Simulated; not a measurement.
## Geometry relaxation, with input and output: InSb

The run: geometry relaxation of InSb (12 atoms in the cell). Method and program: DFT PBE, scalar-relativistic, plane waves, PAW.

The structure was built on a prototype by a generator; it need not be a known phase. The run did not end well. It belongs to a series of runs on one base structure; here: stacking ABCACB. Figures and captions count atoms from 1; the log counts them from 0 in places.

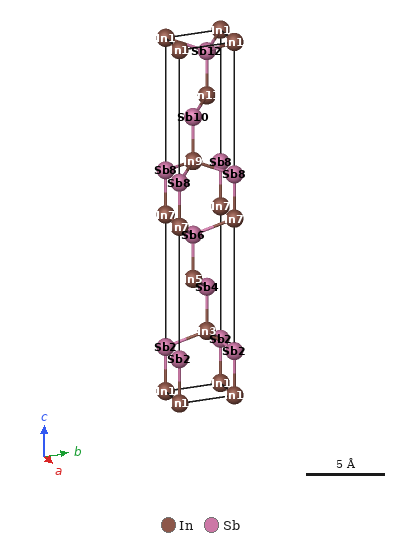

The input geometry (ball-and-stick view of the cell of the calculation, seen slightly off an axis; atoms are numbered from 1 in the order of the input). Near neighbours in the crystal (not all of them lie inside the picture): In has 4 Sb at 2.87 to 2.89 Å; Sb has 4 In at 2.87 to 2.89 Å.

The input
```yaml
crystal:
  lattice:
    - [4.6799296546, 0.0, 0.0]
    - [-2.3399648273, 4.0529379688, 0.0]
    - [0.0, 0.0, 23.1037664732]
  atoms:
    - { symbol: In, position: [0.0, 0.0, 0.0] }
    - { symbol: Sb, position: [0.0, 0.0, 0.125] }
    - { symbol: In, position: [0.3333333333, 0.6666666667, 0.1666666667] }
    - { symbol: Sb, position: [0.3333333333, 0.6666666667, 0.2916666667] }
    - { symbol: In, position: [0.6666666667, 0.3333333333, 0.3333333333] }
    - { symbol: Sb, position: [0.6666666667, 0.3333333333, 0.4583333333] }
    - { symbol: In, position: [0.0, 0.0, 0.5] }
    - { symbol: Sb, position: [0.0, 0.0, 0.625] }
    - { symbol: In, position: [0.6666666667, 0.3333333333, 0.6666666667] }
    - { symbol: Sb, position: [0.6666666667, 0.3333333333, 0.7916666667] }
    - { symbol: In, position: [0.3333333333, 0.6666666667, 0.8333333333] }
    - { symbol: Sb, position: [0.3333333333, 0.6666666667, 0.9583333333] }
basis:
  ecutwfc: 420
kpoints:
  mp_grid: { grid: [12, 12, 2] }
hamiltonian:
  xc: pbe
scf:
  occupations: { method: gaussian, width: 0.1 }
output:
  forces: true
  stress: true
  eigenvalues: true
  populations: true
relax:
  adjacent_minimum: "off"
  f_tol: 0.01
  max_steps: 45
  cell: { stress_tol: 0.05 }
```

Run as:
```bash
dft run input.yaml --threads 1 --pin off --max-ram 2560MiB --backend cpu --events-out ev --progress --plain --runs-dir out
```

Log
```
Engine: dft, aarch64-unknown-linux-gnu
Pseudopotentials: kind: paw
Pseudopotential: In, paw, valence charge 13, recommended cutoff 420 eV (normal), In.paw
Pseudopotential: Sb, paw, valence charge 15, recommended cutoff 420 eV (normal), Sb.paw
Functional definition: PBE
  parameter kappa = 0.804
  parameter beta = 0.06672455060314922
  exchange = pbe_x(kappa = kappa, mu = beta*pi^2/3)
  correlation = pbe_c(beta = beta)
Crystal: 12 atoms, lattice volume = 438.220 Å³
Basis set: ecut = 420 eV, 8543 PW (Γ), exchange–correlation on 64×64×320 points (8 copies of the dense FFT grid, shifted against one another)
Bands: 101, of which v1, the nominal top of the filled ones, is band 84 counted from 1 (83 counted from 0)
Symmetry: 12 space group operations
Space group: P63mc (ITA 186), of the structure as read, at distance tolerance 7.6e-5 Å
k-points: 38 of 288
Non-local potential: In, projectors of the file, l = 0: 2, l = 1: 2, l = 2: 2, l = 3: 2
Non-local potential: Sb, projectors of the file, l = 0: 2, l = 1: 2, l = 2: 2, l = 3: 2
PAW form: soft (Blöchl's): semilocal exchange-correlation on the pseudo side does not see the compensation charge
PAW one-centre angular grid: In, 590 points (default); XC on 64 Gauss nodes
PAW one-centre angular grid: Sb, 590 points (default); XC on 64 Gauss nodes
Initial density: superposition of atomic densities (neutral atoms: chi_scale 0, normalization atom), corrected by the library's trained network
Initial wavefunctions: pseudopotential atomic-orbital guess
Functional: x = pbe(κ = 0.804, μ = 0.2195149727645171), c = pbe(β = 0.06672455060314922)
SCF iter   1: F=—  HF=-72495.499111 eV  |F-HF|=—  |Δ(HF+E_count)|=         —  Δρ=1.62e-3  dr2=3.00e-2  ethr=1.77e-3  ⟨swp⟩=6.1  Hψ=14550  notcnv=0  defer=5
preconditioner: auto → Resta (q_TF=auto, 2.325 Å⁻¹)  ε∞=3.0  [insulator: Δε(μ)=0.355 eV  Ē_g=13.021 eV  σ=0.100 eV  W_gap=0.76  n_scr=94 (ndim 8)  ℏωp=18.4 eV  f_vac=0.127  D(μ)=0.17/eV (n_scr^D=0)  ε∞_Penn≈3.0]
SCF iter   2: F=—  HF=-72495.481005 eV  |F-HF|=—  |Δ(HF+E_count)|=   1.81e-2  Δρ=9.23e-4  dr2=7.19e-3  ethr=1.78e-5  ⟨swp⟩=2.0  Hψ=6501  notcnv=0  defer=7
SCF iter   3: F=—  HF=-72495.481116 eV  |F-HF|=—  |Δ(HF+E_count)|=   1.12e-4  Δρ=3.43e-4  dr2=9.35e-4  ethr=4.28e-6  ⟨swp⟩=2.0  Hψ=5510  notcnv=0  defer=7
SCF iter   4: F=—  HF=-72495.481528 eV  |F-HF|=—  |Δ(HF+E_count)|=   4.11e-4  Δρ=1.75e-4  dr2=1.86e-4  ethr=5.57e-7  ⟨swp⟩=2.0  Hψ=4260  notcnv=0  defer=7
SCF iter   5: F=—  HF=-72495.481764 eV  |F-HF|=—  |Δ(HF+E_count)|=   2.37e-4  Δρ=9.00e-5  dr2=9.88e-5  ethr=1.11e-7  ⟨swp⟩=2.0  Hψ=5510  notcnv=0  defer=7
SCF iter   6: F=—  HF=-72495.481880 eV  |F-HF|=—  |Δ(HF+E_count)|=   1.16e-4  Δρ=4.02e-5  dr2=5.00e-6  ethr=5.88e-8  ⟨swp⟩=2.2  Hψ=4441  notcnv=0  defer=7
SCF iter   7: F=—  HF=-72495.481884 eV  |F-HF|=—  |Δ(HF+E_count)|=   3.41e-6  Δρ=1.19e-5  dr2=5.01e-7  ethr=2.98e-9  ⟨swp⟩=2.0  Hψ=6650  notcnv=0  defer=7
SCF iter   8: F=-72495.481884 eV  HF=-72495.481884 eV  |F-HF|=6.01e-8  |Δ(HF+E_count)|=   1.79e-7  Δρ=2.07e-6  dr2=2.51e-8  ethr=5.95e-11  ⟨swp⟩=11.6  Hψ=19566  notcnv=0
SCF 1 converged in 8 iterations: F = -72495.481884 eV  dr2 = 2.51e-8
  greatest PAW one-centre occupation: 0.995 electrons in one spin orbital (limit 2), on the Sb atom at site 7 (counted from 0), in its partial waves of l = 2
relax step   1: F+E_penalty+E_count = -72495.48188398 eV  Δ(F+E_penalty+E_count) = +0.000e0 eV  max|allowed force component| = 8.315e-2 eV/Å  Δτ_max = 0.0000 Å  P = -0.013 GPa  Ω = 438.220 Å³  (8 SCF iters, dr2 threshold 1.00e-7 eV, accepted)
Crystal: 12 atoms, lattice volume = 437.882 Å³
Basis set: ecut = 420 eV, 8567 PW (Γ), exchange–correlation on 64×64×320 points (8 copies of the dense FFT grid, shifted against one another)
Initial density: handed on by an earlier stage of this run
Initial wavefunctions: those handed on with the density
iter 1 solved again at ethr=9.72e-7 eV; its pass at ethr=3.10e-3 eV (dr2=1.63e-3 eV) is discarded
SCF iter   1: F=—  HF=-72495.482177 eV  |F-HF|=—  |Δ(HF+E_count)|=         —  Δρ=7.45e-4  dr2=1.86e-3  ethr=9.72e-7  ⟨swp⟩=3.0  Hψ=19314  notcnv=0
preconditioner: auto → Resta (q_TF=auto, 2.326 Å⁻¹)  ε∞=3.0  [insulator: Δε(μ)=0.352 eV  Ē_g=13.008 eV  σ=0.100 eV  W_gap=0.75  n_scr=94 (ndim 8)  ℏωp=18.4 eV  f_vac=0.118  D(μ)=0.17/eV (n_scr^D=0)  ε∞_Penn≈3.0]
SCF iter   2: F=—  HF=-72495.481847 eV  |F-HF|=—  |Δ(HF+E_count)|=   3.29e-4  Δρ=3.56e-4  dr2=3.78e-4  ethr=9.72e-7  ⟨swp⟩=2.1  Hψ=5714  notcnv=0
SCF iter   3: F=—  HF=-72495.481944 eV  |F-HF|=—  |Δ(HF+E_count)|=   9.71e-5  Δρ=1.08e-4  dr2=6.91e-5  ethr=2.25e-7  ⟨swp⟩=2.8  Hψ=5851  notcnv=0
SCF iter   4: F=—  HF=-72495.481947 eV  |F-HF|=—  |Δ(HF+E_count)|=   2.76e-6  Δρ=2.25e-5  dr2=5.47e-6  ethr=4.11e-8  ⟨swp⟩=2.0  Hψ=4290  notcnv=0
SCF iter   5: F=-72495.481949 eV  HF=-72495.481949 eV  |F-HF|=4.83e-7  |Δ(HF+E_count)|=   1.35e-6  Δρ=7.72e-6  dr2=3.69e-7  ethr=2.57e-10  ⟨swp⟩=6.8  Hψ=17105  notcnv=0
SCF 2 converged in 5 iterations: F = -72495.481949 eV  dr2 = 3.69e-7
  greatest PAW one-centre occupation: 0.995 electrons in one spin orbital (limit 2), on the Sb atom at site 1 (counted from 0), in its partial waves of l = 2
relax step   2: F+E_penalty+E_count = -72495.48194899 eV  Δ(F+E_penalty+E_count) = -6.501e-5 eV  max|allowed force component| = 1.050e-1 eV/Å  Δτ_max = 0.0226 Å  P = +0.017 GPa  Ω = 437.882 Å³  energy of the carried Pulay correction = +6.296e-5 eV  (5 SCF iters, dr2 threshold 4.32e-7 eV, accepted)
```

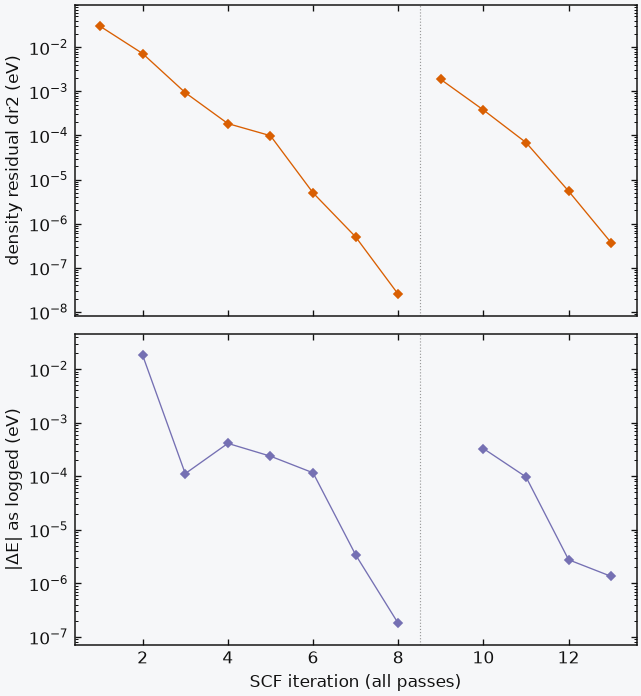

Convergence of the self-consistent field: density residual dr2 and size of the energy change against the SCF iteration. The dotted lines part the SCF passes of the relaxation: geometry steps, rejected trials and re-solves on a re-selected basis. The passes take 8 and 5 iterations.

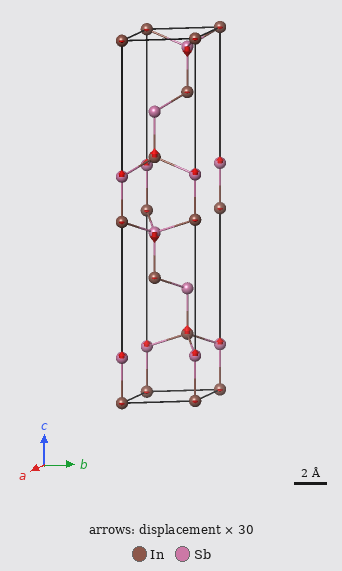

The starting structure with the displacements (without the part carried along by the change of the cell) as red arrows, magnified 30 times (ball-and-stick view of the cell of the calculation, seen slightly off an axis). The run was cut off at its time limit before it had confirmed the relaxation, so the last structure need not be the relaxed one. After 1 geometry step the energy has fallen by next to nothing (0.0 meV per atom). The largest force component goes from 0.083 to 0.1 eV/Å. The pressure goes from −0.01 to 0.02 GPa. The largest moves relative to the cell, 0.022 Å, are those of Sb6 and Sb12. By element the largest moves are Sb 0.022 Å, In 0.019 Å. Cell: a = b 4.680 → 4.690 Å (+0.2 %), c 23.104 → 22.991 Å (−0.5 %). Volume −0.1 %. Among the contacts that change: In11–Sb12 2.888 → 2.855 Å, In1–Sb12 2.868 → 2.878 Å, In1–Sb2 2.888 → 2.893 Å. The space group stays P6_3mc (No. 186). (Atoms are counted from 1 in the order of the input.)

```
Crystal: 12 atoms, lattice volume = 438.074 Å³
Basis set: ecut = 420 eV, 8579 PW (Γ), exchange–correlation on 64×64×320 points (8 copies of the dense FFT grid, shifted against one another)
```

Trajectory as extended XYZ (Å, eV, eV/Å), 2 frames, from step=1 to step=2
```
12
Lattice="4.6799 0.0000 0.0000 -2.3400 4.0529 0.0000 0.0000 0.0000 23.1038" Properties=species:S:1:pos:R:3:forces:R:3 step=1 energy=-72495.48188 pressure_GPa=-0.01
In    0.0000    0.0000    0.0000    0.0000   0.0000   0.0127
Sb    0.0000    0.0000    2.8880    0.0000   0.0000   0.0020
In    0.0000    2.7020    3.8506    0.0000   0.0000   0.0725
Sb    0.0000    2.7020    6.7386    0.0000   0.0000  -0.0639
In    2.3400    1.3510    7.7013    0.0000   0.0000   0.0598
Sb    2.3400    1.3510   10.5892    0.0000   0.0000  -0.0831
In    0.0000    0.0000   11.5519    0.0000   0.0000   0.0127
Sb    0.0000    0.0000   14.4399    0.0000   0.0000   0.0020
In    2.3400    1.3510   15.4025    0.0000   0.0000   0.0725
Sb    2.3400    1.3510   18.2905    0.0000   0.0000  -0.0639
In    0.0000    2.7020   19.2531    0.0000   0.0000   0.0598
Sb    0.0000    2.7020   22.1411    0.0000   0.0000  -0.0831
12
Lattice="4.6896 0.0000 0.0000 -2.3448 4.0613 0.0000 0.0000 0.0000 22.9909" Properties=species:S:1:pos:R:3:forces:R:3 step=2 energy=-72495.48195 pressure_GPa=0.02
In    0.0000    0.0000   -0.0053    0.0000   0.0000   0.0055
Sb    0.0000    0.0000    2.8880    0.0000   0.0000  -0.0365
In    0.0000    2.7075    3.8508    0.0000   0.0000  -0.0831
Sb    0.0000    2.7075    6.7036    0.0000   0.0000   0.0609
In    2.3448    1.3538    7.6603    0.0000   0.0000  -0.0518
Sb    2.3448    1.3538   10.5151    0.0000   0.0000   0.1050
In    0.0000    0.0000   11.4901    0.0000   0.0000   0.0055
Sb    0.0000    0.0000   14.3835    0.0000   0.0000  -0.0365
In    2.3448    1.3538   15.3463    0.0000   0.0000  -0.0831
Sb    2.3448    1.3538   18.1991    0.0000   0.0000   0.0609
In    0.0000    2.7075   19.1557    0.0000   0.0000  -0.0518
Sb    0.0000    2.7075   22.0105    0.0000   0.0000   0.1050
```

Outcome

- outcome: stopped at the time limit
- space group (tolerance 0.01 Å): P6₃mc (186)
- final cell: a = 4.690 Å, b = 4.690 Å, c = 22.991 Å, α = 90.00°, β = 90.00°, γ = 120.00°
- hardware: 1 thread of Arm Neoverse V1, 24 GiB of memory available, shared host
- wall time: 8.5 min
- peak memory: 1.4 GiB

Diagnosis

The run was cut off by its time limit, so the output is incomplete.
